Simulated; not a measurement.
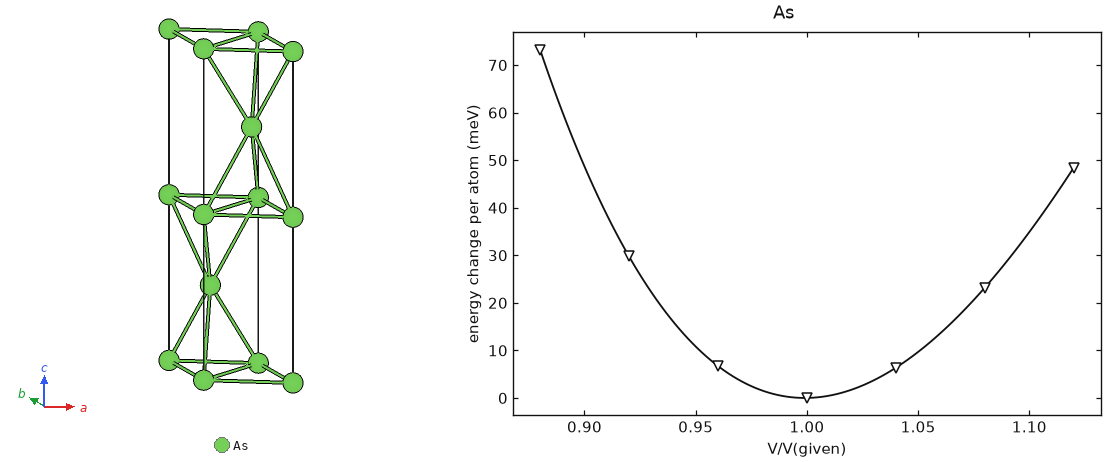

The picture above shows the energy change per atom against V/V(given) for As, space group P6_3/mmc (No. 194). The conventional cell is drawn beside the plot.

The given structure:
```
CELL_PARAMETERS angstrom
2.97850 0.00000 0.00000
-1.48925 2.57945 0.00000
0.00000 0.00000 11.28474
ATOMIC_POSITIONS crystal
As 0.00000 0.00000 0.00000
As 0.00000 0.00000 0.50000
As 0.33333 0.66667 0.25000
As 0.66667 0.33333 0.75000
```

Calculation: plane-wave DFT, scalar-relativistic PAW made under PBE with cores redone for the functional, no dispersion; the given relaxed cell is scaled uniformly, energy at zero smearing counts from the unscaled cell, pressure at the given Fermi-Dirac smearing is positive in compression. Level: BLYP, no spin polarisation.

```tsv
setting	value
wave cutoff	420 eV
smearing width	0.1 eV
k mesh	14×14×4
```

V(given) is 21.67 Å³/atom.

From this curve and the settings, what does the calculation give for the pressure at the same points?

The pressure falls from 10.23 GPa at V/V(given) 0.88 to −5.25 GPa at 1.12, and changes sign near 1.00.

```csv
V/V(given),pressure (GPa)
0.88,10.23
0.92,6.08
0.96,2.73
1.00,0.04
1.04,-2.12
1.08,-3.85
1.12,-5.25
```

Time and hardware: 7 timed runs behind this (BLYP equation of state; inputs of 4 atoms) took 5.4 to 8.2 s of wall time each (median 6.6 s), on 2 threads of Arm Neoverse V1. The hosts were shared with other jobs. The program was a development build.
